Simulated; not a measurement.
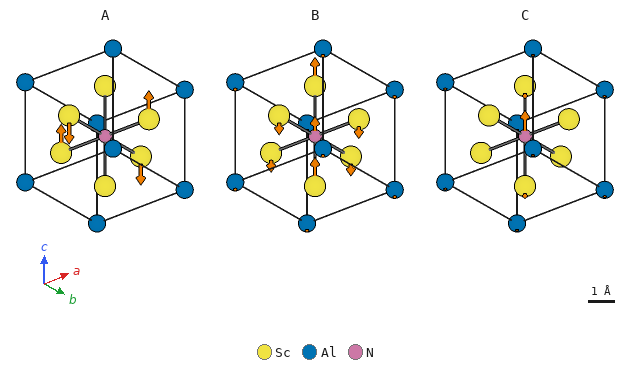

Modes of crystalline Sc₃AlN (a generated structure), space group Pm-3m (No. 221), at the zone centre (one member of each degenerate set). The orange arrows are the displacements of the atoms (eigenvector over the root of the mass), of arbitrary overall length and sign. Style: ball-and-stick. Shown: the cell of the calculation, from a free direction.

Computed with DFT PBE, scalar-relativistic, plane waves, PAW.

The frequencies depend somewhat on the k-mesh and the smearing.

Which are infrared-active and which Raman-active?

Answer. A is T₂u, silent by symmetry (neither infrared- nor Raman-active) (216 cm⁻¹). B is T₁u, infrared-active by symmetry (283 cm⁻¹). C is T₁u, infrared-active by symmetry (484 cm⁻¹). The crystal has a centre of inversion, so no mode is both. In a metal the free carriers screen the infrared response.

The PBE phonon run behind this took 76 s (wall time) on 2 threads of Arm Neoverse V2, with a peak memory of 1.3 GiB. The host was shared, and the program was a development build.
